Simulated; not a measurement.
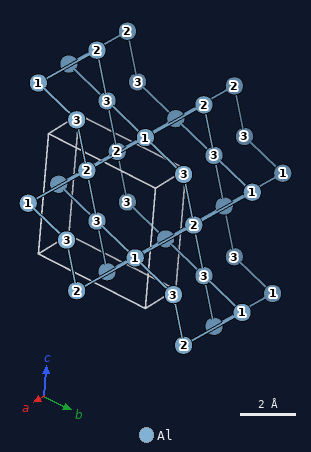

This is the input geometry for a relaxation of solid Al (a generated structure, set up in Im-3m). The picture is a ball-and-stick view of the cell of the calculation, repeated 2 × 2 × 2 with one cell outlined, seen slightly off an axis.

Computed with an electronic-structure code, DFT PBE, scalar-relativistic, plane waves, PAW.

The input:
```yaml
crystal:
  lattice:
    - [-2.6034602075, 2.6034602075, 2.6034602075]
    - [2.6034602075, -2.6034602075, 2.6034602075]
    - [2.6034602075, 2.6034602075, -2.6034602075]
  atoms:
    - { symbol: Al, position: [0.5, 0.0, 0.5] }
    - { symbol: Al, position: [0.5, 0.5, 0.0] }
    - { symbol: Al, position: [0.0, 0.5, 0.5] }
basis:
  ecutwfc: 420
kpoints:
  mp_grid: { grid: [12, 12, 12] }
hamiltonian:
  xc: pbe
scf:
  occupations: { method: gaussian, width: 0.1 }
output:
  forces: true
  stress: true
  eigenvalues: true
relax:
  adjacent_minimum: "off"
  f_tol: 0.01
  max_steps: 80
  cell: { stress_tol: 0.05 }
```

Command:
```bash
dft run input.yaml --threads 1 --pin off --max-ram 2560MiB --backend cpu --events-out ev --progress --plain --runs-dir out
```

What does the optimiser find from here?

The atoms keep their places relative to the cell (all moves are under 0.005 Å). Cell: a = b = c 4.509 → 4.490 Å (−0.4 %). Volume −1.3 %. Among the contacts that change: Al1–Al2 2.603 → 2.592 Å. The space group stays Im-3m (No. 229). Over 1 accepted move (2 points after the start) the energy falls by 0.6 meV per atom. All forces vanish by symmetry, so only the cell relaxes. The pressure goes from −0.64 to −0.04 GPa. The SCF was repeated once at an unchanged geometry on a basis and grid sized afresh for the cell, which shifted the energy by 0.1 meV per atom at most.

The structure at the end:

```
Al
1.0
    -2.59226    2.59226    2.59226
     2.59226   -2.59226    2.59226
     2.59226    2.59226   -2.59226
Al
3
Direct
  0.50000 0.00000 0.50000
  0.50000 0.50000 0.00000
  0.00000 0.50000 0.50000
```

The PBE cell relaxation behind this (3 atoms in its input) took 8.3 s of wall time on one thread of Intel Xeon Platinum 8259CL (Skylake/Cascade Lake), with a peak memory of 0.41 GiB. The host was shared, so the time is rough. The program was a development build.
